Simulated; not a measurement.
# Calculations on B$_{9}$SeN$_{9}$

## 1. Relaxation

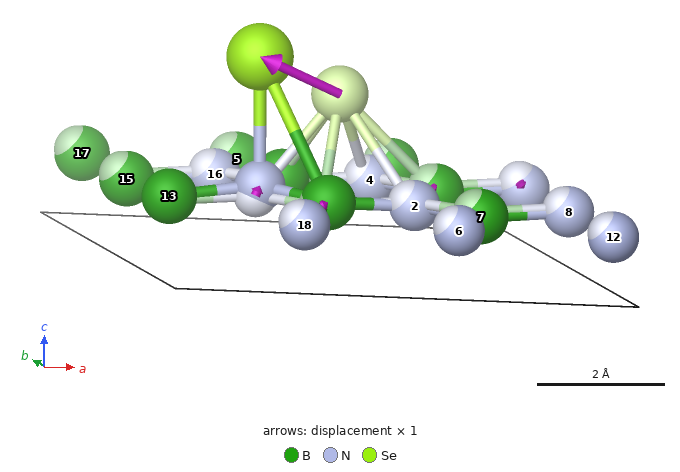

A relaxation of a slab of composition B9SeN9. The starting structure is drawn faded, the final one solid; purple arrows show the displacements, at their true length.

The picture is a ball-and-stick view of the cell of the calculation, outlined in the plane, without the vacuum (origin shifted), seen slightly off an axis.

It is Se on hBN monolayer, set down by a guess. The run prepares the start of a later molecular dynamics calculation, from a guessed geometry.

The calculation used DFT PBE, scalar-relativistic, plane waves, PAW. (plane-wave cutoff 420 eV; k-point mesh 2 × 2 × 1; occupations fermi dirac; smearing width 0.02 eV; no spin polarisation; atoms relaxed in a fixed cell; force threshold 0.08 eV/Å; at most 25 steps)

**Describe the change and its energy.**

The atom that moves furthest relative to the layer's centre is the Se atom (1.48 Å at 63° to the normal (+c side)). By element the largest moves are Se 1.48 Å, N 0.17 Å, B 0.12 Å. The cell doesn't change. Among the contacts that change: B–Se 2.154 → 3.693 Å, N–Se 2.110 → 3.393 Å, N–Se 2.166 → 3.393 Å, B–Se 3.247 → 2.628 Å. Near contacts open: B–Se (2.15 → 3.69 Å), N–Se (2.11 → 3.39 Å). Among the angles between lasting bonds that change: B–N–Se 132.1° → 94.0°, B–N–Se 69.2° → 93.7°, B–N–Se 71.6° → 93.8°. After 12 geometry steps the energy has fallen by 5.999 eV per cell of the calculation. Largest force component: 12 eV/Å at the start, 0.046 eV/Å at the end. The run took 100 s on 1 thread of Arm Neoverse V1 (shared host), peak memory 0.68 GiB.

Limits of the set-up: the periodic images lie only 7.5 Å apart, so the values are limited by the cell's size.

## 2. Dynamics

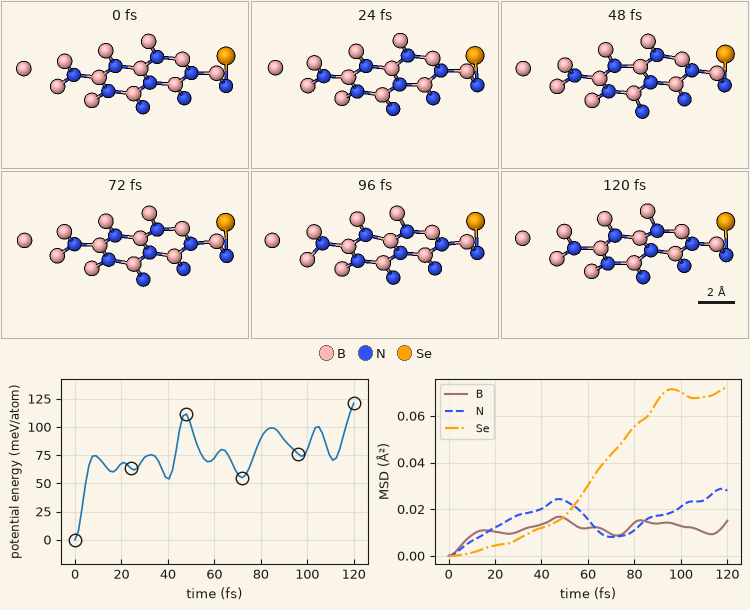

First-principles dynamics of Se on hBN monolayer (19 atoms in the cell), 120 fs long. Frames and the history of the run. Style: ball-and-stick. Shown: the simulation cell, with the vacuum cut short, from a free direction. Bonds to atoms that aren't drawn are left out.

The calculation used an electronic-structure code, DFT PBE, scalar-relativistic, plane waves, PAW. Run with plane-wave cutoff 420 eV; k-point mesh 2 × 2 × 1; Fermi-Dirac smearing 0.02 eV; Langevin thermostat (NVT); set temperature 900 K; time step 1.5 fs; friction 0.01 per fs.

Question: What happens in this trajectory?

Answer: In the second half of the run the atoms are, in the root-mean-square, this far from where they began (common drift taken out): Se 0.24 Å, N 0.13 Å, B 0.11 Å. The run lasts only 120 fs, too short to tell vibration from diffusion. The mean temperature in the second half is 667 K (standard deviation 93 K). The potential energy in the second half lies on average 83.2 meV per atom above the first frame.

Limits of the set-up: the periodic images lie only 7.5 Å apart, so the values are limited by the cell's size.

The run took 8.8 min on 1 thread of Arm Neoverse V1 (shared host), peak memory 0.74 GiB.

## 3. Energy conservation

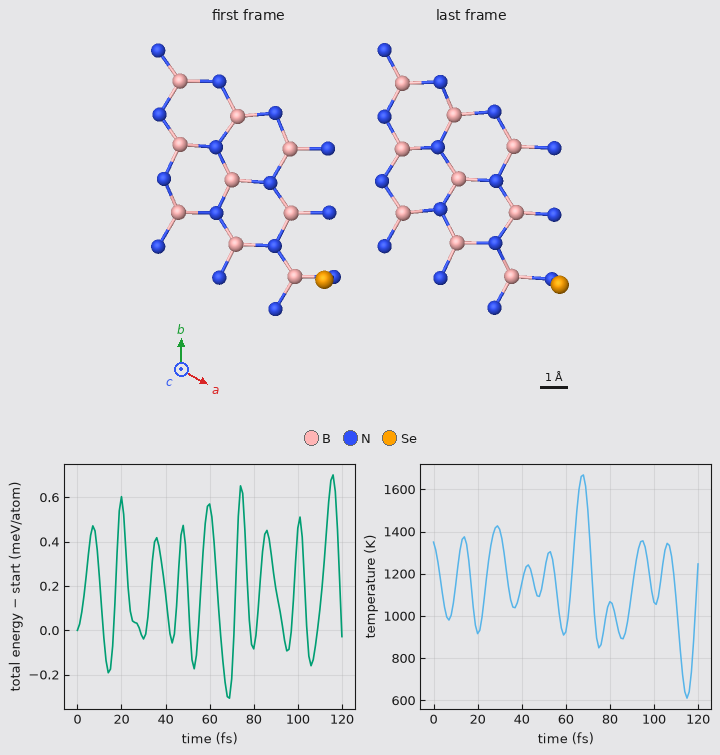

First-principles dynamics of Se on hBN monolayer (19 atoms in the cell), 120 fs long. It starts from the last geometry of an earlier run, with fresh velocities. The picture is a ball-and-stick view of the simulation cell, with the vacuum cut short, seen along the c axis. Bonds to atoms that aren't drawn are left out.

The calculation used an electronic-structure code, DFT PBE, scalar-relativistic, plane waves, PAW. Set-up: plane-wave cutoff 420 eV; k-point mesh 2 × 2 × 1; Fermi-Dirac smearing 0.02 eV; constant energy (NVE); velocities drawn for 1350 K; time step 1 fs.

Is this trajectory numerically sound?

Answer. The total energy stays between −0.31 and 0.7 meV per atom of its start. A straight-line fit has a slope that amounts to +0.063 meV per atom over 120 fs (under 0.1 % of the mean kinetic energy), and the ripple about it is 1.0 % of the kinetic energy's fluctuation. With a drift under 2 % and a ripple under 7 %, the integration is accurate. Over the second half the temperature averages 1115 K (spread ±246 K). The potential energy in the second half lies on average 29.0 meV per atom above the first frame.

Limits of the set-up: the periodic images lie only 7.5 Å apart, so the values are limited by the cell's size.

Cost: 12 min on 1 thread of Arm Neoverse V1, on a shared host, peak memory 0.73 GiB.
